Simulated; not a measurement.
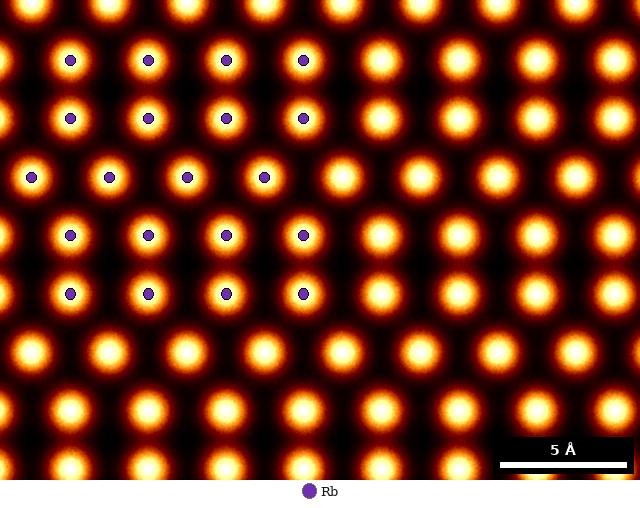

HAADF-like image of Rb (P6/mmm, No. 191) along [102]. Simulation: incoherent imaging, intensity Z^1.7 per atom, probe width 1.30 Å, thin sample. Shot noise was added. Structure: coordinates from a relaxation with DFT PBE, scalar-relativistic, plane waves, PAW; the starting structure was generated, so it need not be a known form of this composition.

Coloured dots in one corner mark the columns of the model.

What can be read from this image?

Answer. The columns repeat on a rectangular net of 3.11 × 7.00 Å (plane group p2mm). All columns are alike (Rb). The shortest distance between visible columns is 2.33 Å in projection. Along the beam the structure repeats every 12.64 Å (by the cell; the image doesn't show it).

Run time: the PBE cell relaxation behind this (3 atoms in its input) took 24 s of wall time on one thread (processor not recorded). The program was a development build.
